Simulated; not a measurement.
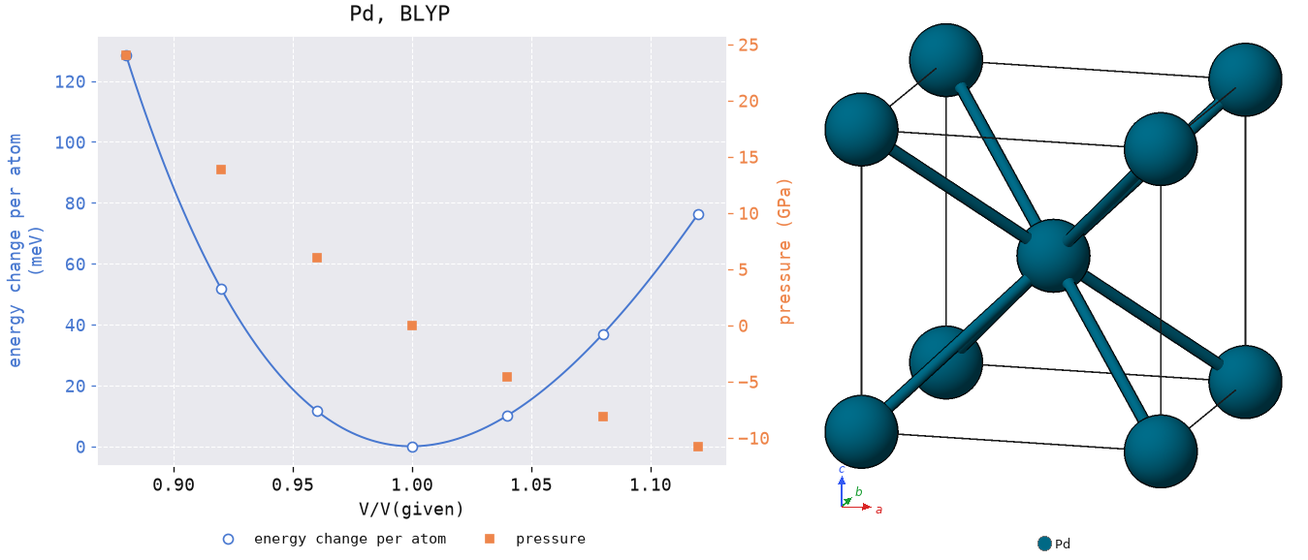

The figure shows the energy change per atom and pressure against V/V(given) for Pd, space group Im-3m (No. 229). The conventional cell is drawn beside the plot.

Cell as given: a = 2.776 Å, b = 2.776 Å, c = 2.776 Å, α = 109.47°, β = 109.47°, γ = 109.47°; 1 atom.

Calculation: plane-wave DFT, scalar-relativistic PAW made under PBE with cores redone for the functional, no dispersion; the given relaxed cell is scaled uniformly, energy at zero smearing counts from the unscaled cell, pressure at the given Fermi-Dirac smearing is positive in compression. Level: BLYP, spin-polarised. The state reached is without moments.

```tsv
setting	value
wave cutoff	420 eV
smearing width	0.05 eV
k mesh	16×16×16
```

V(given) is 16.47 Å³/atom.

Give the fitted equation-of-state parameters.

A third-order Birch–Murnaghan fit gives V0 = 16.46 Å³/atom, B0 = 132 GPa and B′ = 5.6.

Read off the course of the pressure.

It falls from 24.03 GPa at V/V(given) 0.88 to −10.77 GPa at 1.12, and changes sign near 1.00.

Keep in mind: search for a lower magnetic state is off.

The computed values:

```tsv
V/V(given)	energy change per atom (meV)	pressure (GPa)
0.88	128	24.03
0.92	52	13.87
0.96	12	6.05
1.00	0	0.02
1.04	10	-4.60
1.08	37	-8.11
1.12	76	-10.77
```

Cost: 7 timed runs behind this (BLYP equation of state) took 1.5 to 2 s of wall time each (median 1.9 s), on 2 threads (processor not recorded). The program was a development build.
